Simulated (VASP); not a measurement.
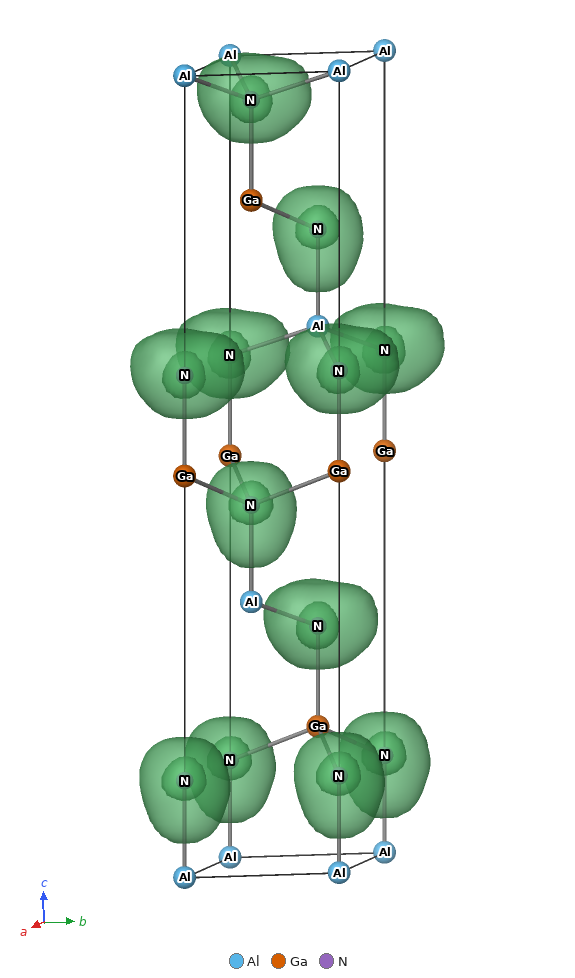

Figure 1: AlGaN2. Isosurface of the ELF at 0.7 (green), seen slightly off an axis. Core shells and regions of very low density are left out. Sticks mark near contacts.

Space group R3m; a generated structure, not necessarily the stable one; changed on purpose from its base cell (epitaxial xy strain -2.8%); computed pressure about 15 GPa in this cell.

Theory: Kohn-Sham DFT of a periodic cell, PBE, VASP PAW PBE potentials, recommended (VASP 6.6.1).

Describe the localisation domains.

Answer. The surface consists of six regions on N in which the atom's valence shell and bonds are merged, counted in one cell of 12 atoms. Any copies at cell faces, edges or corners count once. Along the contacts the grid gives the following. Al–N (1.87 Å): the ELF peaks at about 0.90 between the atoms, as expected for a polar covalent bond. Ga–N (1.90 Å): the ELF peaks at about 0.85 in the valence shell of N, 0.6 Å from its nucleus, and is about 0.55 at the midpoint.

Time and hardware: the PBE single point behind this (4 atoms in its input) took 4 min on one MPI rank of Intel Xeon Platinum 8488C (Sapphire Rapids). The command was `mpirun -np 1 vasp_std > vasp.out`. The host was shared with other jobs, which can slow a run.
